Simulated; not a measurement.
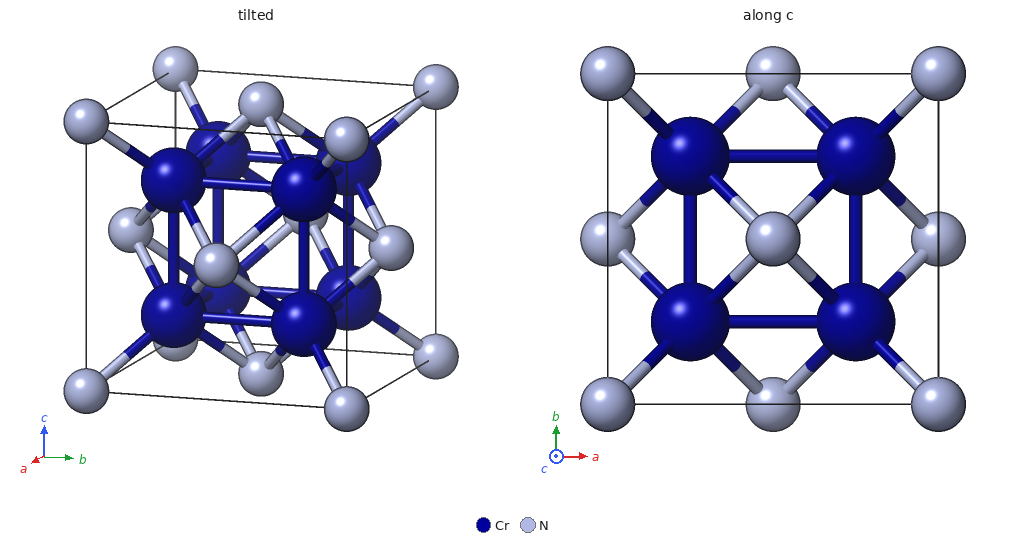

An orthographic ball-and-stick view of the structure, slightly off an axis and along the c axis. The outline marks the conventional unit cell. Cell: a = 4.85 Å, b = 4.85 Å, c = 4.85 Å, α = 90.00°, β = 90.00°, γ = 90.00°.

The model was built from a structure type filled with these elements by a generator (whether the compound takes this form wasn't checked). Earlier steps of the study may have refined or changed the cell and positions. A calculation with the program used it as input.

> Summary of the structure:

Formula: Cr2N. The structure has Fm-3m (No. 225) symmetry and a face-centred cubic lattice. The arrangement is known as antifluorite. Atoms per cell: 12 (8 Cr, 4 N). The coordination shell of Cr holds six Cr and four N (about 2.4 Å to Cr, 2.1 Å to N). Around each N lie eight Cr in a cubic arrangement at about 2.1 Å. The bonds build a three-dimensional framework.

Run with DFT PBE, scalar-relativistic, plane waves, PAW and these settings: a plane-wave cutoff of 420 eV, k-points about 0.14 Å⁻¹ apart, Gaussian smearing of 0.1 eV, no spin polarisation (a spin-restricted run, not always the ground state).

> Predict the gap.

No gap: in this calculation bands cross the Fermi level.

> What does a Bader analysis give?

Cr +0.75 e; N -1.51 e.

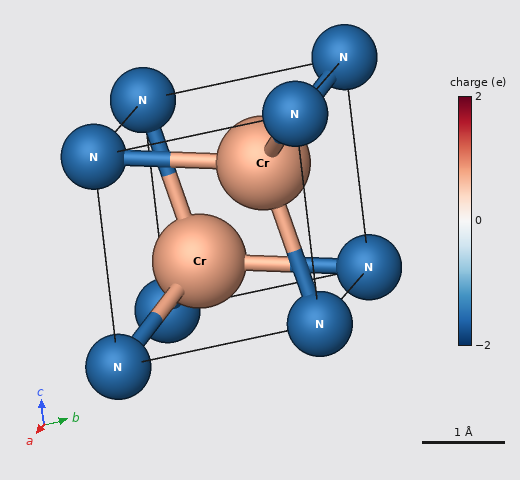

The atoms coloured by those charges. The run's cell of 3 atoms is drawn, so axes and origin can differ from the first picture.

> Does this geometry sit at a stationary point of the energy?

Yes. All forces vanish to within 0.01 eV/Å. The pressure is 0.0 GPa, close to zero.

Timing: the PBE single point behind this (3 atoms in its input) took 33 s of wall time on one thread of Arm Neoverse V1, with a peak memory of 0.36 GiB. The command was `dft run input.yaml --threads 1 --pin off --max-ram 2048MiB --backend cpu --events-out ev --progress --plain --runs-dir out`. The host was shared with other jobs. The program was a development build.
